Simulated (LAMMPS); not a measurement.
# Geometry relaxation, with input and output: GeSi

The run: geometry relaxation of GeSi (P6₃mc, 4 atoms in the cell). Method and program: classical potential SiCGe.tersoff (style tersoff) (LAMMPS 22 Jul 2025 update 4).

The structure was built on a prototype by a generator. The geometry comes from this level: r2SCAN.

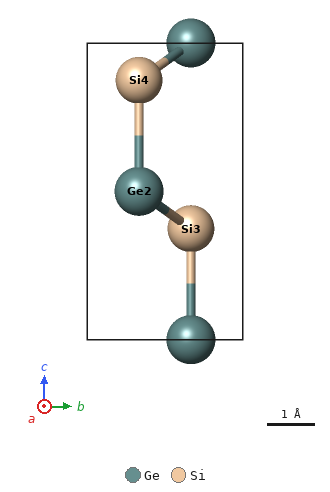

The structure as given in the input (ball-and-stick view of the cell of the calculation, along the a axis; atoms are numbered from 1 in the order of the input). Near neighbours in the crystal (not all of them lie inside the picture): Ge has 4 Si at 2.40 to 2.41 Å; Si has 4 Ge at 2.40 to 2.41 Å.

**Key numbers**

| quantity | value |
| --- | --- |
| outcome | converged |
| space group (tolerance 0.01 Å) | P6₃mc (186) |
| potential energy | −16.9246 eV |
| pressure | 0.00 GPa |
| final volume | 85.09 Å³ |
| final cell | a = 3.918 Å, b = 3.918 Å, c = 6.399 Å, α = 90.00°, β = 90.00°, γ = 120.00° |
| hardware | 1 thread of Arm Neoverse V2, 24 GiB of memory available, shared host |
| peak memory | 0.03 GiB |

**Input file**
```
units metal
boundary p p p
atom_style atomic
read_data data.lmp
pair_style tersoff
pair_coeff * * SiCGe.tersoff Ge Si(D)
thermo_style custom step pe press pxx pyy pzz pyz pxz pxy vol fmax
thermo_modify format float %.8f
dump 1 all custom 10 dump.lmp id type x y z fx fy fz
dump_modify 1 sort id format float %.8f
thermo 10
fix 1 all box/relax tri 0.0 vmax 0.001
min_style cg
minimize 0.0 1.0e-6 400 4000
minimize 0.0 1.0e-6 400 4000
unfix 1
undump 1
write_dump all custom end.lmp id type x y z modify sort id format float %.8f
run 0
```

**File data.lmp**
```
crystal

4 atoms
2 atom types

0.0 3.90643730 xlo xhi
0.0 3.38307394 ylo yhi
0.0 6.44781103 zlo zhi
-1.95321865 -0.00000000 0.00000000 xy xz yz

Masses

1 72.6300
2 28.0850

Atoms

1 1 -0.00000000 2.25538263 0.00256239
2 1 1.95321865 1.12769131 3.22646790
3 2 -0.00000000 2.25538263 2.41536675
4 2 1.95321865 1.12769131 5.63927226
```

Command:
```bash
lmp -in in.lmp -log none -nocite
```

**Log**
```
using 1 OpenMP thread(s) per MPI task
Reading data file ...
  triclinic box = (0 0 0) to (3.9064373 3.3830739 6.447811) with tilt (-1.9532186 -0 0)
WARNING: Triclinic box skew is large. LAMMPS will run inefficiently. (src/src/domain.cpp:221)
  1 by 1 by 1 MPI processor grid
  reading atoms ...
  4 atoms
  read_data CPU = 0.000 seconds
Neighbor list info ...
  max neighbors/atom: 2000, page size: 100000
  master list distance cutoff = 5.1
  ghost atom cutoff = 5.1
  binsize = 2.55, bins = 3 2 3
  1 neighbor lists, perpetual/occasional/extra = 1 0 0
  (1) pair tersoff, perpetual
      attributes: full, newton on
      pair build: full/bin/atomonly
      stencil: full/bin/3d
      bin: standard
Setting up cg style minimization ...
  Unit style    : metal
  Current step  : 0
WARNING: Energy due to 6 extra global DOFs will be included in minimizer energies
 (src/src/min.cpp:222)
Per MPI rank memory allocation (min/avg/max) = 4.201 | 4.201 | 4.201 Mbytes
   Step         PotEng         Press           Pxx            Pyy            Pzz            Pyz            Pxz            Pxy           Volume          Fmax
         0  -16.92135783 -1198.35959686 4925.99326904 4925.99828338 -13447.07034300 -0.00000000 0.00000000 -0.00000000 85.21276325 0.06781291
        10  -16.92455188 -23.71166300 -76.86486608 -76.60929383 82.33917090 0.00000000 0.00000029 -46.23135293 85.09053349 0.00067669
        20  -16.92455225 0.04177267 -0.18335298 -0.09918557 0.40785655 0.00000001 -0.00000016 -0.20768958 85.08819036 0.00000815
        25  -16.92455225 0.00041600 -0.00252037 0.00377187 -0.00000352 -0.00000000 0.00000003 0.00374475 85.08819444 0.00000022
Loop time of 0.000468254 on 1 procs for 25 steps with 4 atoms

30.8% CPU use with 1 MPI tasks x 1 OpenMP threads

Minimization stats:
  Stopping criterion = force tolerance
  Energy initial, next-to-last, final =
     -16.9213578335419  -16.9245522505761  -16.9245522505762
  Force two-norm initial, final = 0.81680606 4.9691184e-07
  Force max component initial, final = 0.71519088 2.2893569e-07
  Final line search alpha, max atom move = 1 2.2893569e-07
  Iterations, force evaluations = 25 43

MPI task timing breakdown:
Section |  min time  |  avg time  |  max time  |%varavg| %total
---------------------------------------------------------------
Pair    | 0.00023507 | 0.00023507 | 0.00023507 |   0.0 | 50.20
Neigh   | 0          | 0          | 0          |   0.0 |  0.00
Comm    | 2.4893e-05 | 2.4893e-05 | 2.4893e-05 |   0.0 |  5.32
Output  | 3.9268e-05 | 3.9268e-05 | 3.9268e-05 |   0.0 |  8.39
Modify  | 0          | 0          | 0          |   0.0 |  0.00
Other   |            | 0.000169   |            |       | 36.10

Nlocal:              4 ave           4 max           4 min
Histogram: 1 0 0 0 0 0 0 0 0 0
Nghost:            156 ave         156 max         156 min
Histogram: 1 0 0 0 0 0 0 0 0 0
Neighs:              0 ave           0 max           0 min
Histogram: 1 0 0 0 0 0 0 0 0 0
FullNghs:          104 ave         104 max         104 min
Histogram: 1 0 0 0 0 0 0 0 0 0

Total # of neighbors = 104
Ave neighs/atom = 26
Neighbor list builds = 0
Dangerous builds = 0
Setting up cg style minimization ...
  Unit style    : metal
  Current step  : 25
WARNING: Energy due to 6 extra global DOFs will be included in minimizer energies
 (src/src/min.cpp:222)
Per MPI rank memory allocation (min/avg/max) = 5.451 | 5.451 | 5.451 Mbytes
   Step         PotEng         Press           Pxx            Pyy            Pzz            Pyz            Pxz            Pxy           Volume          Fmax
        25  -16.92455225 0.00041600 -0.00252037 0.00377187 -0.00000352 -0.00000000 0.00000003 0.00374475 85.08819444 0.00000022
        26  -16.92455225 -0.00061756 0.00088345 -0.00419143 0.00145529 -0.00000000 0.00000001 -0.00066497 85.08819454 0.00000013
Loop time of 4.859e-05 on 1 procs for 1 steps with 4 atoms

100.8% CPU use with 1 MPI tasks x 1 OpenMP threads

Minimization stats:
  Stopping criterion = force tolerance
  Energy initial, next-to-last, final =
     -16.9245522505762  -16.9245522505762  -16.9245522505764
  Force two-norm initial, final = 4.9759572e-07 3.344824e-07
  Force max component initial, final = 2.2964171e-07 2.2259818e-07
  Final line search alpha, max atom move = 1 2.2259818e-07
  Iterations, force evaluations = 1 2

MPI task timing breakdown:
Section |  min time  |  avg time  |  max time  |%varavg| %total
---------------------------------------------------------------
Pair    | 1.7554e-05 | 1.7554e-05 | 1.7554e-05 |   0.0 | 36.13
Neigh   | 0          | 0          | 0          |   0.0 |  0.00
Comm    | 1.922e-06  | 1.922e-06  | 1.922e-06  |   0.0 |  3.96
Output  | 0          | 0          | 0          |   0.0 |  0.00
Modify  | 0          | 0          | 0          |   0.0 |  0.00
Other   |            | 2.911e-05  |            |       | 59.92

Nlocal:              4 ave           4 max           4 min
Histogram: 1 0 0 0 0 0 0 0 0 0
Nghost:            156 ave         156 max         156 min
Histogram: 1 0 0 0 0 0 0 0 0 0
Neighs:              0 ave           0 max           0 min
Histogram: 1 0 0 0 0 0 0 0 0 0
FullNghs:          104 ave         104 max         104 min
Histogram: 1 0 0 0 0 0 0 0 0 0

Total # of neighbors = 104
Ave neighs/atom = 26
Neighbor list builds = 0
Dangerous builds = 0
WARNING: No fixes with time integration, atoms won't move
Setting up Verlet run ...
  Unit style    : metal
  Current step  : 26
  Time step     : 0.001
Per MPI rank memory allocation (min/avg/max) = 3.076 | 3.076 | 3.076 Mbytes
   Step         PotEng         Press           Pxx            Pyy            Pzz            Pyz            Pxz            Pxy           Volume          Fmax
        26  -16.92455225 -0.00061756 0.00088345 -0.00419143 0.00145529 -0.00000000 0.00000001 -0.00066497 85.08819454 0.00000013
Loop time of 1.097e-06 on 1 procs for 0 steps with 4 atoms

91.2% CPU use with 1 MPI tasks x 1 OpenMP threads

MPI task timing breakdown:
Section |  min time  |  avg time  |  max time  |%varavg| %total
---------------------------------------------------------------
Pair    | 0          | 0          | 0          |   0.0 |  0.00
Neigh   | 0          | 0          | 0          |   0.0 |  0.00
Comm    | 0          | 0          | 0          |   0.0 |  0.00
Output  | 0          | 0          | 0          |   0.0 |  0.00
Modify  | 0          | 0          | 0          |   0.0 |  0.00
Other   |            | 1.097e-06  |            |       |100.00

Nlocal:              4 ave           4 max           4 min
Histogram: 1 0 0 0 0 0 0 0 0 0
Nghost:            156 ave         156 max         156 min
Histogram: 1 0 0 0 0 0 0 0 0 0
Neighs:              0 ave           0 max           0 min
Histogram: 1 0 0 0 0 0 0 0 0 0
FullNghs:          104 ave         104 max         104 min
Histogram: 1 0 0 0 0 0 0 0 0 0

Total # of neighbors = 104
Ave neighs/atom = 26
Neighbor list builds = 0
Dangerous builds = 0
```

**Trajectory as extended XYZ (Å, eV, eV/Å), 5 frames, from step=0 to step=26**
```
4
Lattice="3.9064 0.0000 0.0000 -1.9532 3.3831 0.0000 0.0000 0.0000 6.4478" Properties=species:S:1:pos:R:3:forces:R:3 step=0 energy=-16.92136 pressure_GPa=-0.12
Ge    0.0000    2.2554    0.0026    0.0000   0.0000   0.0678
Ge    1.9532    1.1277    3.2265    0.0000   0.0000   0.0678
Si    0.0000    2.2554    2.4154    0.0000   0.0000  -0.0678
Si    1.9532    1.1277    5.6393    0.0000   0.0000  -0.0678
4
Lattice="3.9186 0.0000 0.0000 -1.9590 3.3936 0.0000 0.0000 0.0000 6.3985" Properties=species:S:1:pos:R:3:forces:R:3 step=10 energy=-16.92455 pressure_GPa=-0.00
Ge   -0.0059    2.2571    0.0246    0.0002   0.0000  -0.0007
Ge    1.9534    1.1259    3.2239   -0.0002   0.0000  -0.0007
Si   -0.0059    2.2571    2.4241    0.0002   0.0000   0.0007
Si    1.9534    1.1259    5.6234   -0.0002   0.0000   0.0007
4
Lattice="3.9185 0.0000 0.0000 -1.9592 3.3935 0.0000 0.0000 0.0000 6.3989" Properties=species:S:1:pos:R:3:forces:R:3 step=20 energy=-16.92455 pressure_GPa=0.00
Ge   -0.0060    2.2571    0.0245    0.0000   0.0000   0.0000
Ge    1.9532    1.1260    3.2239    0.0000   0.0000   0.0000
Si   -0.0060    2.2571    2.4240    0.0000   0.0000   0.0000
Si    1.9532    1.1260    5.6235    0.0000   0.0000   0.0000
4
Lattice="3.9185 0.0000 0.0000 -1.9592 3.3935 0.0000 0.0000 0.0000 6.3989" Properties=species:S:1:pos:R:3:forces:R:3 step=25 energy=-16.92455 pressure_GPa=0.00
Ge   -0.0060    2.2571    0.0245    0.0000   0.0000   0.0000
Ge    1.9532    1.1260    3.2239    0.0000   0.0000   0.0000
Si   -0.0060    2.2571    2.4240    0.0000   0.0000   0.0000
Si    1.9532    1.1260    5.6235    0.0000   0.0000   0.0000
4
Lattice="3.9185 0.0000 0.0000 -1.9592 3.3935 0.0000 0.0000 0.0000 6.3989" Properties=species:S:1:pos:R:3:forces:R:3 step=26 energy=-16.92455 pressure_GPa=-0.00
Ge   -0.0060    2.2571    6.4233    0.0000   0.0000   0.0000
Ge    1.9532    1.1260    3.2239    0.0000   0.0000   0.0000
Si   -0.0060    2.2571    2.4240    0.0000   0.0000   0.0000
Si    1.9532    1.1260    5.6235    0.0000   0.0000   0.0000
```

Run time: the LAMMPS run behind this (4 atoms in its input) needed 0.1 s of wall time on one thread of Arm Neoverse V2. The machine was shared with other jobs, which can slow a run.
